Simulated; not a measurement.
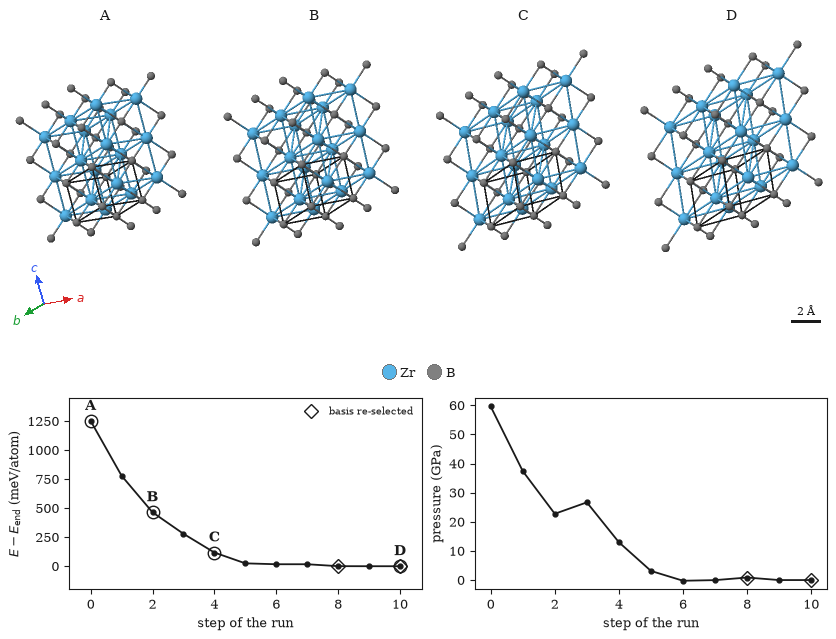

Frames of a relaxation of a crystal of ZrB (a generated structure, set up in Immm) (coarse preliminary run), marked on the history of the run. The picture is a ball-and-stick view of the cell of the calculation, repeated 2 × 2 × 3 with one cell outlined, seen from a free direction.

All numbers below come from an electronic-structure code, DFT PBE, scalar-relativistic, plane waves, PAW. Set-up: plane-wave cutoff 420 eV; k-point mesh 8 × 8 × 8; occupations gaussian; smearing width 0.1 eV; no spin polarisation; cell and atoms relaxed; force threshold 0.04 eV/Å; at most 70 steps.

> What happens along the run?

No atom moves by more than 0.005 Å relative to the cell. Cell: a = b = c 3.169 → 3.468 Å (+9.4 %), α 119.1° → 120.0°, β 105.1° → 90.0°, γ 104.6° → 120.0°. Volume +23.1 %. Among the contacts that change: B–Zr 1.927 → 2.452 Å, Zr–Zr 3.874 → 3.470 Å, Zr–Zr 3.169 → 3.468 Å, Zr–Zr 3.211 → 3.467 Å. Bond angles that change, for instance: Zr–B–Zr 79.3° → 90.0°, Zr–B–Zr 100.7° → 90.0°. The space group (tolerance 0.01 Å) goes from Immm (No. 71) to Fm-3m (No. 225). Over 8 accepted moves (10 points after the start) the energy falls by 1252 meV per atom. All forces vanish by symmetry, so only the cell relaxes. Pressure: 59.62 GPa at the start and 0.03 GPa at the end. The SCF was repeated twice at an unchanged geometry on a basis and grid sized afresh for the cell, which shifted the energy by 16.5 meV per atom at most. The run took 23 s on 1 thread of Arm Neoverse V1, on a shared host, peak memory 0.33 GiB. Energy changes below include the shifts from bases selected anew. From step 0 to 2: volume +12.2 %, energy −787 meV per atom. From step 2 to 4: volume +2.4 %, energy −346 meV per atom. From step 4 to 10: volume +7.1 %, energy −118 meV per atom.

| step | E − E(0), meV/atom | pressure, GPa | volume, Å³/atom | note |
| --- | --- | --- | --- | --- |
| 0 | 0.00 | 59.62 | 11.984 |  |
| 1 | -472.14 | 37.44 | 12.814 |  |
| 2 | -787.18 | 22.78 | 13.449 |  |
| 3 | -972.16 | 26.70 | 13.036 |  |
| 4 | -1133.64 | 13.00 | 13.770 |  |
| 5 | -1226.87 | 3.16 | 14.427 |  |
| 6 | -1234.55 | -0.21 | 14.688 |  |
| 7 | -1234.59 | 0.00 | 14.670 |  |
| 8 | -1251.11 | 0.89 | 14.670 | same geometry, new basis |
| 9 | -1251.67 | 0.03 | 14.747 |  |
| 10 | -1251.71 | 0.03 | 14.747 | same geometry, new basis |
